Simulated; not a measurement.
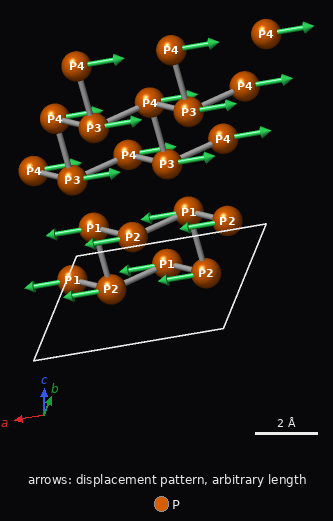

The lowest optical mode of a free-standing layer of P (a generated structure), space group P-3m1 (No. 164), at the zone centre. The green arrows give the relative displacements of the atoms. The picture is a ball-and-stick view of the 2 × 2 repeat of the cell, outlined in the plane, without the vacuum, seen from a free direction.

Computed with DFT PBE+D3(BJ), scalar-relativistic, plane waves, PAW.

The input:
```yaml
crystal:
  lattice:
    - [3.2506986977, -2.498e-07, 0.0]
    - [-1.6253491325, 2.8151877772, 0.0]
    - [0.0, 0.0, 36.5048182898]
  atoms:
    - { symbol: P, position: [0.6666666667, 0.3333333333, 0.2209327794] }
    - { symbol: P, position: [0.3333333333, 0.6666666667, 0.1868006684] }
    - { symbol: P, position: [0.6666666667, 0.3333333333, 0.3269401025] }
    - { symbol: P, position: [0.0, 0.0, 0.3610722135] }
  periodic: [true, true, false]
basis:
  ecutwfc: 420
kpoints:
  mp_grid: { grid: [9, 9, 1] }
hamiltonian:
  xc: pbe
  dispersion: d3bj
scf:
  occupations: { method: fixed }
output:
  eigenvalues: true
phonons:
  method: dfpt
  eigenvectors: true
  qmesh: [3, 3, 1]
  temperatures: { t_max: 1000, t_step: 100 }
  qpath:
    path:
      - [[0.0, 0.0, 0.0], [0.5, 0.0, 0.0], [0.33333333, 0.33333333, 0.0], [0.0, 0.0, 0.0], [0.0, 0.0, 0.5], [0.5, 0.0, 0.5], [0.33333333, 0.33333333, 0.5], [0.0, 0.0, 0.5]]
      - [[0.5, 0.0, 0.5], [0.5, 0.0, 0.0]]
      - [[0.33333333, 0.33333333, 0.5], [0.33333333, 0.33333333, 0.0]]
    npoints: 8
```

Run as
```bash
dft run input.yaml --threads 1 --pin off --max-ram 2048MiB --backend cpu --events-out ev --progress --plain --runs-dir out
```

Frequencies are those without the non-analytic (LO–TO) term.

**Is this crystal at a minimum with respect to the drawn distortion?**

No. This is the E_g mode (doubly degenerate; one member of the set is drawn) at 19i cm⁻¹, the lowest optical level, Raman-active by symmetry. All motion is along a of the drawn cell; whole layers move rigidly against one another. The frequency is imaginary, so the structure is unstable against this distortion. Freezing in the drawn pattern lowers the space group from P-3m1 to P-1 (No. 2).

Time and hardware: the PBE+D3(BJ) phonon run behind this took 9.8 min of wall time on one thread of Arm Neoverse V1, with a peak memory of 0.98 GiB. The host was shared, and the program was a development build.
